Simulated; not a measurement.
System: YCl₃, space group Fm-3m (No. 225), 4 atoms in the cell, BiF3 type.

```cif
data_structure
_symmetry_space_group_name_H-M 'P 1'
_symmetry_Int_Tables_number 1
_cell_length_a 4.8992
_cell_length_b 4.8992
_cell_length_c 4.8992
_cell_angle_alpha 60.000
_cell_angle_beta 60.000
_cell_angle_gamma 60.000
_cell_volume 83.15
loop_
_atom_site_label
_atom_site_type_symbol
_atom_site_fract_x
_atom_site_fract_y
_atom_site_fract_z
_atom_site_occupancy
Y1 Y 0.00000 0.00000 0.00000 1
Cl1 Cl 0.50000 0.50000 0.50000 1
Cl2 Cl 0.25000 0.25000 0.25000 1
Cl3 Cl 0.75000 0.75000 0.75000 1
```

Computed with an electronic-structure code: DFT PBE, scalar-relativistic, plane waves, PAW, no spin polarisation, 10×10×10 k mesh, 420 eV cutoff, Gaussian smearing of 0.05 eV.

Predict the main features of the band structure and density of states. The path is Γ–X–U|K–Γ–L–W–X.

A semiconductor. The gap along this path is 2.17 eV and indirect, from the valence-band top at X to the conduction-band bottom at Γ; the smallest direct gap is 2.76 eV, at X. Two bands meet at the valence-band top at X: it is doubly degenerate (spin aside). The top valence band spans 0.7 eV and the lowest conduction band 1.4 eV. The direct gaps are 3.55 eV at W, 2.88 eV at Γ and 2.76 eV at X.

The structure was built from a prototype or by substitution, so it need not be a known phase.

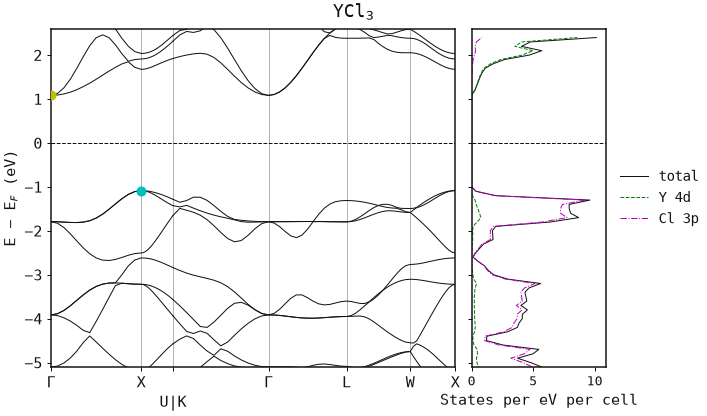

Band structure and density of states. Energies are counted from the Fermi level. The partial curves are projected on Löwdin-orthogonalised atomic shells.

Run time: a run of the PBE single point behind this (4 atoms in its input) took 18 s of wall time on 2 threads of Arm Neoverse V1, with a peak memory of 0.44 GiB. Launch command: `dft run input.yaml --threads 2 --pin off --max-ram 2662MiB --backend cpu --events-out ev --progress --plain --runs-dir out`. The host was shared with other jobs. The program was a development build.
